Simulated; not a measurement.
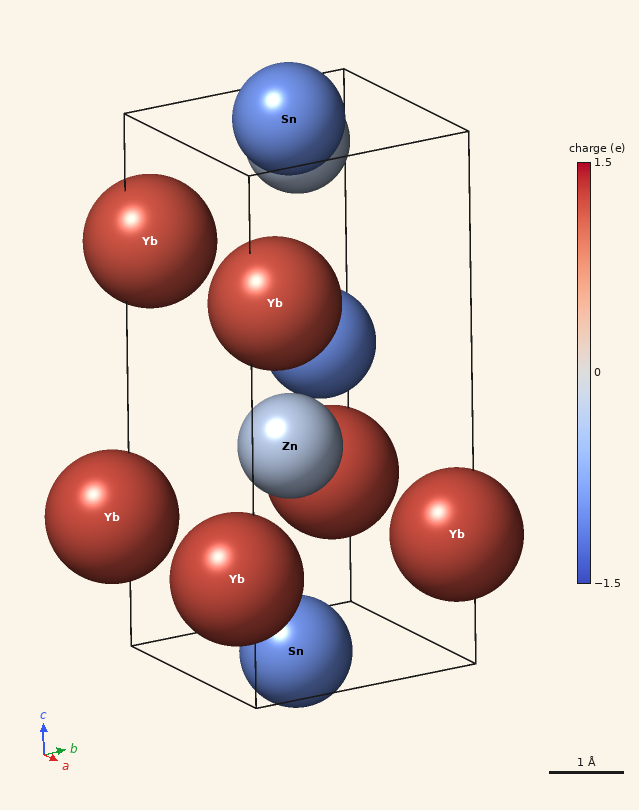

The crystal in a spheres-only representation, seen slightly off an axis. One cell (the run's own, in a reduced setting) is framed, with atoms on its boundary repeated. The atoms of this YbZnSn cell are coloured by their Bader charge.

Computational set-up: DFT, PAW plane waves, r2SCAN+U, an energy cutoff of 500 eV, k-points about 0.31 Å⁻¹ apart, Fermi-Dirac smearing of 0.1 eV, U_eff = 6.90 eV on Yb f, collinear spins.

> What charges do the elements carry?

Most positive: Yb; most negative: Sn. Charges: about Yb +1.2 e; Zn -0.3 to -0.2 e; Sn -0.9 e.

Note that this is a known structure type with the cell strained and the atoms shaken on purpose, and that it hasn't been relaxed. A calculation with the program used it as input.

At this level of theory the cell isn't at rest (compressed, at 5 GPa and force components up to 3.9 eV/Å), so its distances can differ from those at equilibrium, the more so the softer the solid.

Time and hardware: the run behind this (6 atoms in its input) took 3.3 min on one thread of Arm Neoverse V1, with a peak memory of 1.2 GiB. The host was shared, and the program was a development build.
